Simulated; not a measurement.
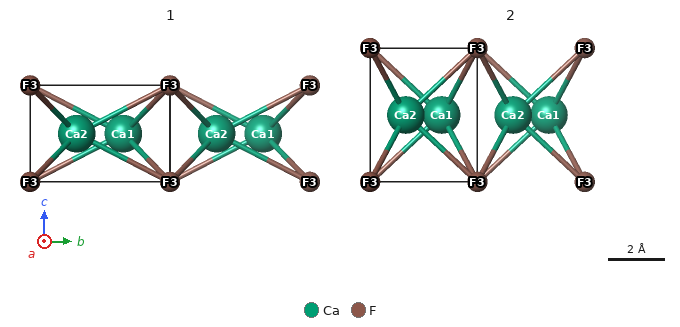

Two geometries of crystalline Ca2F (built on the AlB2 type), drawn at one scale. One is the start of a relaxation, the other its converged end. A ball-and-stick model of the cell of the calculation, repeated 1 × 2 × 1 with one cell outlined, seen along the a axis.

All numbers below come from DFT r2SCAN, scalar-relativistic, plane waves, PAW. Set-up: plane-wave cutoff 500 eV; k-point mesh 12 × 12 × 10; occupations gaussian; smearing width 0.1 eV; no spin polarisation; cell and atoms relaxed; force threshold 0.01 eV/Å; at most 80 steps.

Which one is relaxed?

Structure 1 is the relaxed one. Case: AlB2 type (P6/mmm, No. 191). After 11 accepted moves (13 points after the start) the energy has fallen by 932 meV per atom. All forces vanish by symmetry, so only the cell relaxes. The pressure goes from 2.91 to 0.00 GPa. The SCF was repeated twice at an unchanged geometry on a basis and grid sized afresh for the cell, which shifted the energy by 30.5 meV per atom at most. No atom moves by more than 0.005 Å relative to the cell. The drawn cell changes as follows: a = b 4.471 → 5.828 Å (+30.3 %), c 4.828 → 3.480 Å (−27.9 %); the volume changes by +22.5 %. Some distances before and after: Ca1–Ca1 4.828 → 3.480 Å, Ca1–Ca2 2.581 → 3.365 Å, Ca1–F3 3.534 → 3.788 Å. The space group stays P6/mmm (No. 191). Cost: 6.5 min on 1 thread of Arm Neoverse V1 (shared host), peak memory 0.75 GiB.

Limits of the set-up: without a dispersion correction the spacing of layers or molecules that only dispersion holds together is unreliable.
